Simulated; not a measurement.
# Run report: Ni, geometry relaxation

System: Ni (slab, 4 atoms in the cell).
Method: DFT, PBE, all-electron LAPW, scalar-relativistic, spin-polarised.

It belongs to a series of runs on one base structure; here: atoms relaxed, LAPW. Figures and captions count atoms from 1; the log counts them from 0 in places.

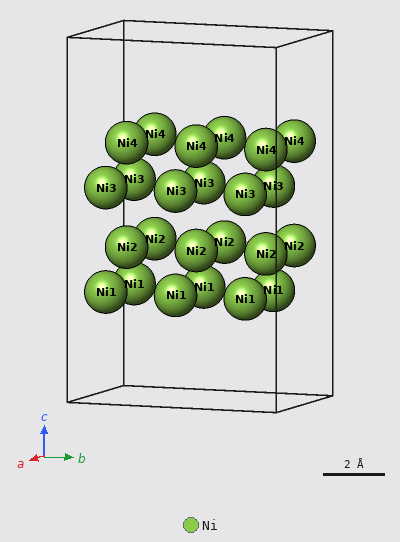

*The input geometry (spheres-only view of the 2 × 3 repeat of the cell, with the vacuum cut short, seen slightly off an axis; atoms are numbered from 1 in the order of the input).*

## Summary

```tsv
quantity	value
outcome	converged
electrons in bands	72
free energy	−165529.8164 eV
Fermi energy	2.841 eV
net moment of the cell	2.72 μB
integrated absolute moment	3.09 μB
final volume	131.88 Å³
largest force (length of the vector) at the end	0.001 eV/Å
hardware	2 threads of Intel Xeon (Granite Rapids), 64 GiB of memory available, shared host
wall time	2.5 min (CPU time 5 min)
peak memory	1.2 GiB
```

## The input
```yaml
crystal:
  lattice:
    - [2.4893873964, 0.0, 0.0]
    - [0.0, 2.4893873964, 0.0]
    - [0.0, 0.0, 21.2808]
  atoms:
    - { symbol: Ni, position: [0.25, 0.25, 0.3783360471], spin: 1.0 }
    - { symbol: Ni, position: [0.75, 0.75, 0.4580019182], spin: 1.0 }
    - { symbol: Ni, position: [0.25, 0.25, 0.5419981692], spin: 1.0 }
    - { symbol: Ni, position: [0.75, 0.75, 0.6216638649], spin: 1.0 }
magnetization:
  spin_polarized: true
kpoints:
  mp_grid: { grid: [16, 16, 1] }
scf:
  occupations: { method: fermi_dirac, width: 0.1 }
hamiltonian:
  xc: pbe
  pseudopotentials: { kind: all_electron, lapw: { basis_error: 0.001 } }
output:
  forces: true
  stress: true
  eigenvalues: true
relax:
  f_tol: 0.01
  max_steps: 12
efield:
  axis: 3
  amplitude: 0
  dipole_correction: true
```

Launched with:
```bash
dft run input.yaml --threads 2 --pin off --max-ram 6144MiB --backend cpu --events-out ev --progress --plain --runs-dir out
```

## What the program printed
```
The last accepted step is kept in [file] (removed where the run ends without a failure and the disk answers)
LAPW: plane waves up to 9.553 Å⁻¹, error target 1.0e-3 eV per atom; small_component_spin mean_spin; Ni in spheres of 1.185 Å, 18 of its electrons in bands, Dirac shells [] (how accurate: hamiltonian.pseudopotentials.lapw.basis_error, Limitations)
Engine: dft, x86_64-unknown-linux-gnu
Pseudopotentials: kind: all_electron
Pseudopotential: Ni, LAPW, valence charge 18, lapw/all_electron/scalar/gaussian/Ni, Koelling and Harmon's equation, gaussian nucleus
Functional definition: PBE
  parameter kappa = 0.804
  parameter beta = 0.06672455060314922
  exchange = pbe_x(kappa = kappa, mu = beta*pi^2/3)
  correlation = pbe_c(beta = beta)
Crystal: 4 atoms, lattice volume = 131.878 Å³
Basis set: ecut = 347.7270401840333 eV, 1965 PW (Γ), exchange–correlation at level 2
Bands: 46, of which v1, the nominal top of the filled ones, is band 36 counted from 1 (35 counted from 0)
Symmetry: 8 space group operations
k-points: 45 of 256
Non-local potential: Ni, projectors of the file, none
Initial density: superposition of atomic densities (neutral atoms: chi_scale 0, normalization atom)
Starting moments: Σ|m| = 4 μB on 4 of 4 sites
Initial wavefunctions: plane waves of lowest kinetic energy (no species holds an atomic orbital)
Functional: x = pbe(κ = 0.804, μ = 0.2195149727645171), c = pbe(β = 0.06672455060314922)
iter 1 solved again at ethr=1.08e-2 eV; its pass at ethr=1.00e-1 eV (dr2=7.80e0 eV) is discarded
SCF iter   1: F=—  HF=-165530.770880 eV  |F-HF|=—  |Δ(HF+E_count)|=         —  Δρ=1.62e-2 (↑9.63e-3 ↓1.62e-2)  dr2=7.84e0  dr2_m=7.48e-2  M=2.954 μB ∫|m|=3.163 μB  β_m=1.00  ethr=1.08e-2  p=0.000 e·Å  D=3.27e-14 V/Å  ΔV_dip=-0.00 eV  dr2_dipole=2.83e-11  V_vac-E_F(+/−)=8.62/8.62 eV  ⟨swp⟩=2.0  Hψ=27217  notcnv=0
Mixer restart at iter 1: flushing history
efield: sawtooth ramp at fractional position 0.9500 (placed from the atoms, in the widest stretch of the axis that holds none; the zero of the levels goes with the place), width 0.1000; the density the first Hamiltonian is built on has a dipole p = 0.000 e·Å; the dipole correction subtracts the counter field D = 2.47e-12 V/Å, which shifts the + side's vacuum level by -0.00 eV against the − side's; the planar-averaged density in the ramp window peaks in size at 4.3e-7 e/Å³
preconditioner: auto → LDOS  [metal: Δε(μ)=0.003 eV  Ē_g=8.436 eV  σ=0.100 eV  W_gap=0.01  n_scr=16 (ndim 8)  ℏωp=20.5 eV  f_vac=0.601  D(μ)=8.41/eV (n_scr^D=82)]
spin=Collinear: LDOS preconditioning applied to the charge; magnetization (m = ρ↑ − ρ↓) channel mixes plain (no charge-response kernel on spin).
SCF iter   2: F=—  HF=-165530.107757 eV  |F-HF|=—  |Δ(HF+E_count)|=   6.63e-1  Δρ=7.72e-3 (↑6.12e-3 ↓7.72e-3)  dr2=3.26e0  dr2_m=2.74e-3  M=2.763 μB ∫|m|=3.071 μB  β_m=0.39  ethr=1.08e-2  p=0.000 e·Å  D=4.36e-9 V/Å  ΔV_dip=-0.00 eV  dr2_dipole=1.48e-11  V_vac-E_F(+/−)=7.39/7.39 eV  ⟨swp⟩=2.1  Hψ=12430  notcnv=0
density mixer auto → msr1: a metal under ldos (density of states about μ 3.51 of a free-electron gas's, 16 screened modes)
SCF iter   3: F=—  HF=-165529.749741 eV  |F-HF|=—  |Δ(HF+E_count)|=   3.58e-1  Δρ=5.31e-3 (↑5.31e-3 ↓3.18e-3)  dr2=3.69e-1  dr2_m=1.01e-2  M=2.595 μB ∫|m|=2.986 μB  β_m=0.65  ethr=4.53e-3  p=0.000 e·Å  D=9.07e-9 V/Å  ΔV_dip=-0.00 eV  dr2_dipole=4.80e-12  V_vac-E_F(+/−)=5.78/5.78 eV  ⟨swp⟩=2.8  Hψ=12602  notcnv=0
SCF iter   4: F=—  HF=-165529.806157 eV  |F-HF|=—  |Δ(HF+E_count)|=         —  Δρ=2.06e-3 (↑2.06e-3 ↓1.02e-3)  dr2=4.65e-2  dr2_m=1.27e-3  M=2.661 μB ∫|m|=3.012 μB  β_m=0.61  ethr=5.13e-4  p=-0.000 e·Å  D=-8.47e-8 V/Å  ΔV_dip=0.00 eV  dr2_dipole=5.56e-15  V_vac-E_F(+/−)=5.16/5.16 eV  ⟨swp⟩=2.9  Hψ=12553  notcnv=0
the basis was enlarged: its passes take 1.7 MiB over the memory plan, 2 of 2 planned eigensolver slots
SCF iter   5: F=—  HF=-165529.815691 eV  |F-HF|=—  |Δ(HF+E_count)|=         —  Δρ=1.67e-3 (↑1.67e-3 ↓6.68e-4)  dr2=2.10e-2  dr2_m=1.53e-3  M=2.716 μB ∫|m|=3.064 μB  β_m=0.61  ethr=6.46e-5  p=-0.000 e·Å  D=-3.44e-8 V/Å  ΔV_dip=0.00 eV  dr2_dipole=2.02e-13  V_vac-E_F(+/−)=4.95/4.95 eV  ⟨swp⟩=2.1  Hψ=11721  notcnv=0
SCF iter   6: F=—  HF=-165529.814309 eV  |F-HF|=—  |Δ(HF+E_count)|=   1.38e-3  Δρ=9.66e-4 (↑9.66e-4 ↓6.29e-4)  dr2=3.69e-3  dr2_m=5.25e-4  M=2.724 μB ∫|m|=3.071 μB  β_m=0.73  ethr=2.91e-5  p=-0.000 e·Å  D=-2.14e-8 V/Å  ΔV_dip=0.00 eV  dr2_dipole=9.56e-14  V_vac-E_F(+/−)=4.83/4.83 eV  ⟨swp⟩=2.5  Hψ=11845  notcnv=0
SCF iter   7: F=—  HF=-165529.815748 eV  |F-HF|=—  |Δ(HF+E_count)|=   1.44e-3  Δρ=5.36e-4 (↑5.36e-4 ↓2.87e-4)  dr2=4.38e-3  dr2_m=4.22e-5  M=2.713 μB ∫|m|=3.077 μB  β_m=0.72  ethr=5.12e-6  p=-0.000 e·Å  D=-1.57e-8 V/Å  ΔV_dip=0.00 eV  dr2_dipole=2.03e-13  V_vac-E_F(+/−)=4.87/4.87 eV  ⟨swp⟩=2.3  Hψ=11716  notcnv=0
SCF iter   8: F=—  HF=-165529.816064 eV  |F-HF|=—  |Δ(HF+E_count)|=   3.16e-4  Δρ=3.00e-4 (↑2.63e-4 ↓3.00e-4)  dr2=1.23e-3  dr2_m=5.20e-6  M=2.714 μB ∫|m|=3.087 μB  β_m=0.86  ethr=5.12e-6  p=0.000 e·Å  D=5.44e-9 V/Å  ΔV_dip=-0.00 eV  dr2_dipole=2.79e-14  V_vac-E_F(+/−)=4.85/4.85 eV  ⟨swp⟩=2.0  Hψ=11697  notcnv=0
SCF iter   9: F=—  HF=-165529.816306 eV  |F-HF|=—  |Δ(HF+E_count)|=   2.42e-4  Δρ=2.85e-4 (↑1.61e-4 ↓2.85e-4)  dr2=1.46e-3  dr2_m=9.75e-6  M=2.715 μB ∫|m|=3.089 μB  β_m=0.78  ethr=1.71e-6  p=-0.000 e·Å  D=-4.95e-9 V/Å  ΔV_dip=0.00 eV  dr2_dipole=4.57e-13  V_vac-E_F(+/−)=4.88/4.88 eV  ⟨swp⟩=2.0  Hψ=11686  notcnv=0
SCF iter  10: F=—  HF=-165529.816403 eV  |F-HF|=—  |Δ(HF+E_count)|=   9.70e-5  Δρ=1.59e-4 (↑9.42e-5 ↓1.59e-4)  dr2=4.97e-4  dr2_m=1.09e-5  M=2.717 μB ∫|m|=3.095 μB  β_m=0.73  ethr=1.71e-6  p=-0.000 e·Å  D=-1.62e-8 V/Å  ΔV_dip=0.00 eV  dr2_dipole=8.81e-13  V_vac-E_F(+/−)=4.91/4.91 eV  ⟨swp⟩=2.6  Hψ=11779  notcnv=0
iter 11 solved again at ethr=2.68e-8 eV; its pass at ethr=6.90e-7 eV (dr2=1.93e-5 eV) is discarded
SCF iter  11: F=—  HF=-165529.816362 eV  |F-HF|=—  |Δ(HF+E_count)|=   4.08e-5  Δρ=4.87e-5 (↑4.87e-5 ↓4.11e-5)  dr2=1.94e-5  dr2_m=1.43e-6  M=2.716 μB ∫|m|=3.093 μB  β_m=0.87  ethr=2.68e-8  p=0.000 e·Å  D=8.73e-9 V/Å  ΔV_dip=-0.00 eV  dr2_dipole=9.00e-13  V_vac-E_F(+/−)=4.88/4.88 eV  ⟨swp⟩=2.0  Hψ=20305  notcnv=0
SCF iter  12: F=—  HF=-165529.816372 eV  |F-HF|=—  |Δ(HF+E_count)|=   9.94e-6  Δρ=2.41e-5 (↑1.24e-5 ↓2.41e-5)  dr2=1.12e-6  dr2_m=2.62e-7  M=2.716 μB ∫|m|=3.091 μB  β_m=0.93  ethr=2.68e-8  p=0.000 e·Å  D=8.43e-9 V/Å  ΔV_dip=-0.00 eV  dr2_dipole=1.21e-12  V_vac-E_F(+/−)=4.88/4.88 eV  ⟨swp⟩=2.6  Hψ=11785  notcnv=0
SCF iter  13: F=—  HF=-165529.816376 eV  |F-HF|=—  |Δ(HF+E_count)|=   3.32e-6  Δρ=1.87e-5 (↑1.21e-5 ↓1.87e-5)  dr2=8.05e-6  dr2_m=7.93e-8  M=2.716 μB ∫|m|=3.090 μB  β_m=0.75  ethr=1.56e-9  p=-0.000 e·Å  D=-2.72e-9 V/Å  ΔV_dip=0.00 eV  dr2_dipole=2.68e-12  V_vac-E_F(+/−)=4.88/4.88 eV  ⟨swp⟩=3.0  Hψ=13327  notcnv=0
SCF iter  14: F=—  HF=-165529.816374 eV  |F-HF|=—  |Δ(HF+E_count)|=   1.46e-6  Δρ=2.83e-6 (↑1.70e-6 ↓2.83e-6)  dr2=1.80e-7  dr2_m=2.43e-9  M=2.716 μB ∫|m|=3.089 μB  β_m=0.76  ethr=1.56e-9  p=0.000 e·Å  D=7.69e-9 V/Å  ΔV_dip=-0.00 eV  dr2_dipole=8.29e-13  V_vac-E_F(+/−)=4.88/4.88 eV  ⟨swp⟩=3.0  Hψ=12891  notcnv=0
SCF iter  15: F=-165529.816374 eV  HF=-165529.816374 eV  |F-HF|=8.38e-8  |Δ(HF+E_count)|=   4.96e-8  Δρ=2.01e-6 (↑5.86e-7 ↓2.01e-6)  dr2=5.03e-8  dr2_m=7.98e-10  M=2.716 μB ∫|m|=3.090 μB  ethr=2.50e-10  p=-0.000 e·Å  D=-1.45e-8 V/Å  ΔV_dip=0.00 eV  dr2_dipole=5.43e-14  V_vac-E_F(+/−)=4.88/4.88 eV  ⟨swp⟩=2.7  Hψ=11792  notcnv=0
SCF 1 converged in 15 iterations: F = -165529.816374 eV  dr2 = 5.03e-8
relax step   1: F+E_penalty+E_count = -165529.81637423 eV  Δ(F+E_penalty+E_count) = +0.000e0 eV  max|allowed force component| = 7.419e-4 eV/Å  Δτ_max = 0.0000 Å  (15 SCF iters, dr2 threshold 2.50e-6 eV, accepted)
Initial density: handed on by an earlier stage of this run
Starting moments: Σ|m| = 4 μB on 4 of 4 sites; this step starts from the density that it was given
Initial wavefunctions: those handed on with the density
iter 1 solved again at ethr=1.00e-12 eV; its pass at ethr=1.00e-1 eV (dr2=3.14e-10 eV) is discarded
SCF iter   1: F=—  HF=-165529.816374 eV  |F-HF|=—  |Δ(HF+E_count)|=         —  Δρ=4.91e-7 (↑3.72e-7 ↓4.91e-7)  dr2=3.18e-10  dr2_m=1.29e-10  M=2.716 μB ∫|m|=3.090 μB  β_m=1.00  ethr=2.18e-12 (applied; sched 1.00e-12)  p=-0.000 e·Å  D=-1.45e-8 V/Å  ΔV_dip=0.00 eV  dr2_dipole=2.07e-12  V_vac-E_F(+/−)=4.88/4.88 eV  ⟨swp⟩=2.2  Hψ=16760  notcnv=0
efield: sawtooth ramp at fractional position 0.9500 (handed on by an earlier solve), width 0.1000; the density the first Hamiltonian is built on has a dipole p = -0.000 e·Å; the dipole correction subtracts the counter field D = -1.45e-8 V/Å, which shifts the + side's vacuum level by +0.00 eV against the − side's; the planar-averaged density in the ramp window peaks in size at 2.1e-7 e/Å³
preconditioner: auto → LDOS  [metal: Δε(μ)=0.005 eV  Ē_g=7.418 eV  σ=0.100 eV  W_gap=0.01  n_scr=10 (ndim 8)  ℏωp=20.5 eV  f_vac=0.612  D(μ)=7.20/eV (n_scr^D=72)]
spin=Collinear: LDOS preconditioning applied to the charge; magnetization (m = ρ↑ − ρ↓) channel mixes plain (no charge-response kernel on spin).
SCF iter   2: F=-165529.816374 eV  HF=-165529.816374 eV  |F-HF|=7.87e-8  |Δ(HF+E_count)|=   4.92e-9  Δρ=2.05e-6 (↑3.94e-7 ↓2.05e-6)  dr2=4.76e-8  dr2_m=9.28e-10  M=2.716 μB ∫|m|=3.090 μB  ethr=2.98e-12 (applied; sched 1.00e-12)  p=-0.000 e·Å  D=-5.26e-9 V/Å  ΔV_dip=0.00 eV  dr2_dipole=2.45e-13  V_vac-E_F(+/−)=4.88/4.88 eV  ⟨swp⟩=2.0  Hψ=11684  notcnv=0
SCF 2 converged in 2 iterations: F = -165529.816374 eV  dr2 = 4.76e-8
relax step   2: F+E_penalty+E_count = -165529.81637424 eV  Δ(F+E_penalty+E_count) = -7.421e-9 eV  max|allowed force component| = 7.271e-4 eV/Å  Δτ_max = 0.0000 Å  (2 SCF iters, accepted)
```

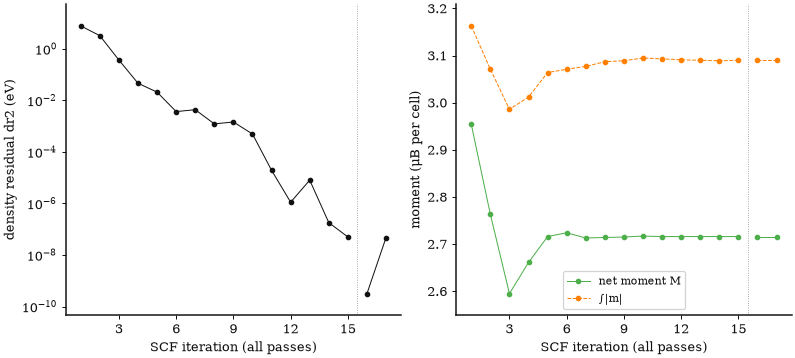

*Convergence of the self-consistent field: density residual dr2 and magnetic moment against the SCF iteration. The dotted lines part the SCF passes of the relaxation: geometry steps, rejected trials and re-solves on a re-selected basis.*

The passes take 15 and 2 iterations. The net moment goes from 3.0 to 2.7 μB per cell.

```
SCF converged after 2 iterations
Stability not checked: this state was not tested for a lower state beside it, because the mixer in use, unlike msr1, does not test its closes by its own steps (another_mixer; see scf.mixing.algorithm and scf.lower_state_search)
Magnetization: 2.7158 μB (37.3579 up, 34.6421 down)
Absolute magnetization: 3.0895 μB (∫|ρ↑−ρ↓|)
Spin contamination: 0.0385 ħ² per cell (⟨S²⟩ above its minimum at these occupations)
Per-site moments (μB) at R_I (Å): [(0.7496914973815691, 1.1853002465584572), (0.6804332338577606, 1.1853002465584572), (0.6804333950547878, 1.1853002465584572), (0.749691497057345, 1.1853002465584572)]
Free energy (F): -165529.816374 eV
Harris-Foulkes:  -165529.816374 eV  (|F-HF|=7.87e-8)
Internal energy: -165529.582147 eV  (E = F + TS)
E sigma→0 (E₀):  -165529.699261 eV
Entropy (-TS):   -0.234227 eV (-58.557 meV/atom)
Fermi energy:    2.841367 eV
Dipole field:    D = -0.000000 V/Å  (p = -0.000000 e·Å, saw-weighted, corrected)
Work function:   Φ+ = 4.8825 eV   Φ− = 4.8825 eV
Levels:          The Fermi level and band energies are counted from a zero that moves with the ramp; work functions are not
--- Per-component energies (eV) ---
  E_band       = -2227.956904
  E_kinetic    = 168177.764780
  E_xc         = -6921.333399
  E_efield     = 0.000000  (sawtooth field / dipole correction)
  E_electrostatic = -326786.013528  (all electrons and nuclei)
  E_smearing   = -0.234227  (= −TS)
  E_closure    = 0.000000  (closes the sum)
  E_atoms      = -165503.023614  (free atoms, spherical and without spin; not in F)
  Σ components = -165529.816374   (vs F -165529.816374, Δ=0.00e0)
  Basis errors (estimates in eV, not in F): energy 3.4e-4 per atom: plane waves 3.1e-4 (1.8e-4 summed), levels above the bands 1.1e-41, relativity 3.2e-8, radial functions 2.8e-5, core shells 1.5e-9; eigenvalues (radial functions only) 3.2e-7; not estimated: angular momenta, meshes, grids; target (lapw.basis_error) 1.0e-3; muffin-tin radii Ni 1.185 Å
--- Forces (eV/Å), atoms counted from 1 ---
  atom   1  Ni     0.00000000     0.00000000     0.00060204
  atom   2  Ni    -0.00000000     0.00000000    -0.00072674
  atom   3  Ni     0.00000000     0.00000000     0.00070485
  atom   4  Ni    -0.00000000     0.00000000    -0.00057857
  max |Σ_I F_I| component: 1.58e-6 eV/Å
--- Stress (GPa, compression-positive) ---
       -1.750614       0.000000      -0.000000
        0.000000      -1.750614       0.000000
       -0.000000       0.000000      -0.000138
  P = ⅓ Tr σ = -1.1671 GPa (-11.671 kbar)
--- Band table (eV; the first three rows and the last of 90) ---
  k-point 0 ↑: bands = ["-100.8612", "-100.8414", "-100.5034", "-100.5034", "-61.3082", "-61.2144", "-61.1799", "-61.1799", "-61.1438", "-61.1438", "-60.8958", "-60.8958", "-60.8954", "-60.8954", "-60.7607", "-60.7590", "-5.6727", "-3.9708", "-2.0046", "-1.7076", "-1.2153", "-0.7146", "0.0185", "0.3521", "0.5478", "0.5478", "1.1121", "1.1121", "1.1666", "1.2742", "1.5197", "1.6075", "1.8286", "1.9059", "1.9059", "2.1643", "2.2697", "2.2864", "2.2864", "3.0250", "4.6535", "7.5871", "7.6962", "8.8522", "9.8408", "11.6993"]
  k-point 1 ↑: bands = ["-100.8606", "-100.8412", "-100.5030", "-100.5030", "-61.3073", "-61.2170", "-61.1820", "-61.1791", "-61.1483", "-61.1436", "-60.8998", "-60.8997", "-60.8955", "-60.8952", "-60.7602", "-60.7587", "-5.5732", "-3.8796", "-1.9290", "-1.6488", "-1.1839", "-0.6922", "0.0249", "0.3766", "0.5341", "0.5588", "0.8691", "1.0913", "1.2933", "1.4208", "1.5316", "1.5971", "1.7158", "1.7552", "1.9832", "2.1220", "2.1431", "2.2472", "2.3052", "3.2433", "4.8904", "7.6875", "7.7894", "8.9542", "9.9290", "11.7972"]
  k-point 2 ↑: bands = ["-100.8588", "-100.8405", "-100.5018", "-100.5018", "-61.3046", "-61.2254", "-61.1872", "-61.1768", "-61.1612", "-61.1434", "-60.9117", "-60.9113", "-60.8948", "-60.8945", "-60.7588", "-60.7579", "-5.2792", "-3.6150", "-1.7247", "-1.4858", "-1.0900", "-0.6166", "0.0413", "0.4416", "0.5081", "0.5888", "0.6432", "1.0306", "1.2925", "1.5346", "1.5363", "1.5538", "1.5596", "1.5907", "1.9816", "2.0169", "2.0508", "2.2151", "2.3192", "3.7226", "5.4705", "7.9881", "8.0676", "9.2599", "10.1922", "12.0906"]
  k-point 44 ↓: bands = ["-99.9637", "-99.9637", "-99.5614", "-99.5614", "-60.4604", "-60.4604", "-60.4033", "-60.4033", "-60.3827", "-60.3827", "-60.0761", "-60.0761", "-60.0753", "-60.0753", "-59.9024", "-59.9024", "-1.1860", "-1.1860", "-0.5293", "-0.5293", "-0.3265", "-0.3265", "0.1972", "0.1972", "1.5006", "1.5006", "2.4405", "2.4405", "2.7915", "2.7915", "2.8695", "2.8695", "3.2034", "3.2034", "3.4844", "3.4844", "6.2801", "6.2801", "8.7469", "8.7469", "11.9489", "11.9489", "12.4450", "12.4450", "13.2537", "13.2537"]
--- Relaxed structure (2 steps of the walk, 2 accepted, 0 SCFs on fresh bases) ---
  F+E_penalty+E_count = -165529.81637424 eV   max|allowed force component| = 7.271e-4 eV/Å
  atoms:
    - { symbol: Ni, position: [0.24999999999999997, 0.24999999999999997, 0.37833604709999996] }
    - { symbol: Ni, position: [0.75, 0.75, 0.45800191819999997] }
    - { symbol: Ni, position: [0.24999999999999997, 0.24999999999999997, 0.5419981691999999] }
    - { symbol: Ni, position: [0.75, 0.75, 0.6216638648999999] }
```

## Trajectory as extended XYZ (Å, eV, eV/Å), 2 frames, from step=1 to step=2
```
4
Lattice="2.4894 0.0000 0.0000 0.0000 2.4894 0.0000 0.0000 0.0000 21.2808" Properties=species:S:1:pos:R:3:forces:R:3 step=1 energy=-165529.81637
Ni    0.6223    0.6223    8.0513    0.0000   0.0000   0.0006
Ni    1.8670    1.8670    9.7466    0.0000   0.0000  -0.0007
Ni    0.6223    0.6223   11.5342    0.0000   0.0000   0.0007
Ni    1.8670    1.8670   13.2295    0.0000   0.0000  -0.0006
4
Lattice="2.4894 0.0000 0.0000 0.0000 2.4894 0.0000 0.0000 0.0000 21.2808" Properties=species:S:1:pos:R:3:forces:R:3 step=2 energy=-165529.81637
Ni    0.6223    0.6223    8.0513    0.0000   0.0000   0.0006
Ni    1.8670    1.8670    9.7466    0.0000   0.0000  -0.0007
Ni    0.6223    0.6223   11.5342    0.0000   0.0000   0.0007
Ni    1.8670    1.8670   13.2295    0.0000   0.0000  -0.0006
```

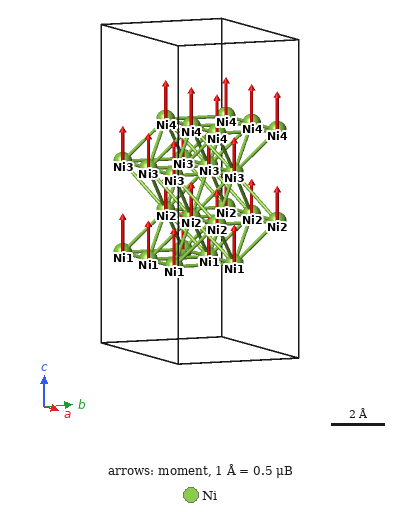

*Magnetic moments of the sites as red arrows (ball-and-stick view of the 3 × 2 repeat of the cell, with the vacuum cut short, seen slightly off an axis; atoms are numbered from 1 in the order of the input); small moments hardly show. The run is collinear, so the axis drawn is arbitrary.*

Site moments: Ni1, Ni4 (0.75 μB); Ni2, Ni3 (0.68 μB). They are counted near the atoms and needn't add up to the moment of the cell.
